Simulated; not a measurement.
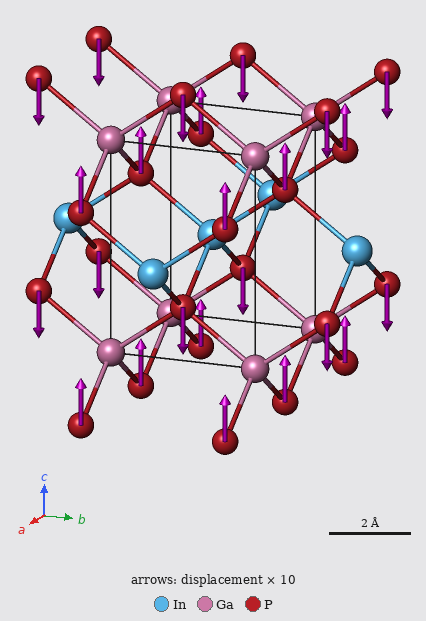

This is a relaxation of solid InGaP₂ (a generated structure, set up in P-4m2) (coarse preliminary run). The starting structure is drawn; purple arrows show the displacements (the part carried along by the change of the cell is left out), magnified 10 times.

Style: ball-and-stick. Shown: the cell of the calculation, slightly off an axis.

These are results of DFT PBE, scalar-relativistic, plane waves, PAW, not measurements.

The input:
```yaml
crystal:
  lattice:
    - [3.90361967, 0.0, 0.0]
    - [0.0, 3.90361967, 0.0]
    - [0.0, 0.0, 5.52055187]
  atoms:
    - { symbol: In, position: [0.5, 0.5, 0.5] }
    - { symbol: Ga, position: [0.0, 0.0, 0.0] }
    - { symbol: P, position: [0.5, 0.0, 0.75] }
    - { symbol: P, position: [0.0, 0.5, 0.25] }
basis:
  ecutwfc: 420
kpoints:
  mp_grid: { grid: [4, 4, 4] }
hamiltonian:
  xc: pbe
scf:
  occupations: { method: gaussian, width: 0.1 }
  lower_state_search: "off"
output:
  forces: true
  stress: true
  eigenvalues: true
relax:
  adjacent_minimum: "off"
  f_tol: 0.04
  max_steps: 70
  cell: { stress_tol: 0.4 }
```

Command:
```bash
dft run input.yaml --threads 1 --pin off --max-ram 2560MiB --backend cpu --events-out ev --progress --plain --runs-dir out
```

### Atoms of which element are displaced furthest, and by how much?

Phosphorus: up to 0.12 Å, against 0.00 Å for indium.

### Describe the change and its energy.

The energy falls by 0.534 eV per cell of the calculation in 2 accepted moves (3 points after the start). Largest force component: 2 eV/Å at the start, 0.032 eV/Å at the end. The pressure goes from 11.31 to 0.06 GPa. At 1 point the geometry stayed and the basis and grid were re-selected for the new cell (energy shift of 3.3 meV per cell of the calculation at most each time). The largest moves relative to the cell, 0.12 Å, are those of P3 and P4. P3 goes along +c. In and Ga stay in place. The volume changes by +12.0 %, with a = b 3.904 → 4.062 Å (+4.0 %), c 5.521 → 5.709 Å (+3.4 %). Some distances before and after: In1–P3 2.390 → 2.555 Å, Ga2–P3 2.390 → 2.413 Å. Among the angles between lasting bonds that change: Ga2–P3–Ga2 109.5° → 114.6°, P3–Ga2–P3 109.5° → 114.6°, In1–P3–In1 109.5° → 105.3°. The space group stays P-4m2 (No. 115). The run took 13 s on 1 thread of AMD EPYC 7R43 64-Core Processor (Zen 3), on a shared host, peak memory 0.41 GiB.
